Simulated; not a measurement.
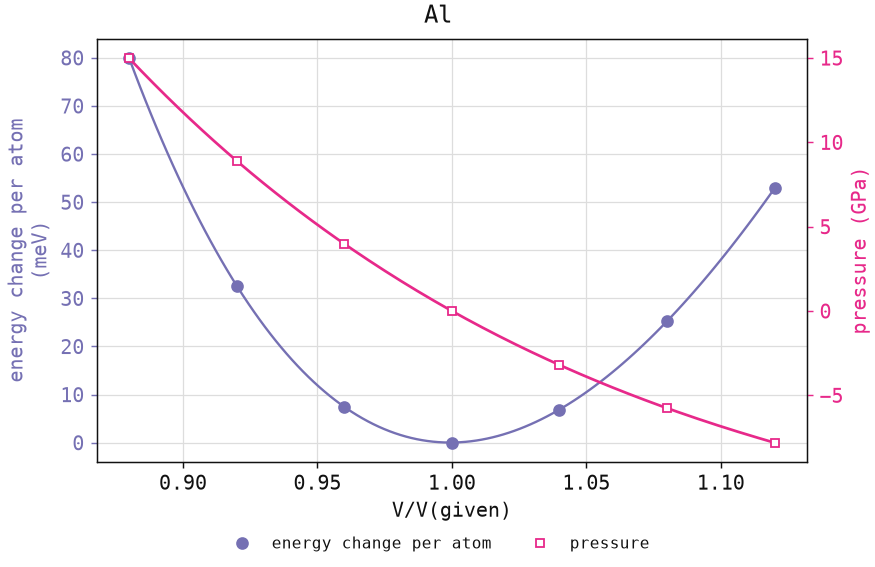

How it was computed, with an electronic-structure code: plane-wave DFT, scalar-relativistic PAW made under PBE with cores redone for the functional, no dispersion; the given relaxed cell is scaled uniformly, energy at zero smearing counts from the unscaled cell, pressure at the given Fermi-Dirac smearing is positive in compression. Level: r2SCAN, no spin polarisation.

wave cutoff 500 eV; smearing width 0.1 eV; k mesh 14×14×8.

Cell as given: a = 2.840 Å, b = 2.840 Å, c = 4.584 Å, α = 90.00°, β = 90.00°, γ = 120.00°; 2 atoms.

Caption: Energy change per atom and pressure against V/V(given) for Al, space group P6_3/mmc (No. 194).

V(given) is 16.01 Å³/atom.

A third-order Birch–Murnaghan fit gives V0 = 16.00 Å³/atom, B0 = 89.2 GPa and B′ = 4.4. The energy change per atom is 79.88 meV at V/V(given) 0.88 and 52.86 meV at 1.12; the lowest computed point is at V/V(given) 1.00 (0.00 meV), in a single well. The pressure falls from 14.98 GPa at V/V(given) 0.88 to −7.81 GPa at 1.12, and changes sign near 1.00.

One of the inputs:
```
crystal:
  lattice:
    - [2.8013294389, 0.0, 0.0]
    - [-1.4006647194, 2.4260224584, 0.0]
    - [0.0, 0.0, 4.5221828602]
  atoms:
    - { symbol: Al, position: [0.3333333333, 0.6666666667, 0.25] }
    - { symbol: Al, position: [0.6666666667, 0.3333333333, 0.75] }
hamiltonian:
  xc: r2scan
  pseudopotentials:
    kind: paw
    paw:
      Al: "pseudopotentials/Al.paw"
basis:
  ecutwfc: 500
  fft_grid_basis: typed
kpoints:
  mp_grid: { grid: [14, 14, 8], shift: [0, 0, 0] }
magnetization:
  spin_polarized: false
scf:
  occupations: { method: fermi_dirac, width: 0.1 }
  lower_state_search: "off"
output:
  stress: true
```

Launched with:
```bash
dft run input.yaml --threads 1 --pin off --max-ram 3584MiB --backend cpu --events-out ev --progress --plain --runs-dir out
```

Time and hardware: 7 timed runs behind this (r2SCAN equation of state; inputs of 2 atoms) took 4.6 to 8.4 s of wall time each (median 6.5 s), on one thread of Intel Xeon Platinum 8259CL (Skylake/Cascade Lake). The hosts were shared, so the times are rough. The program was a development build.
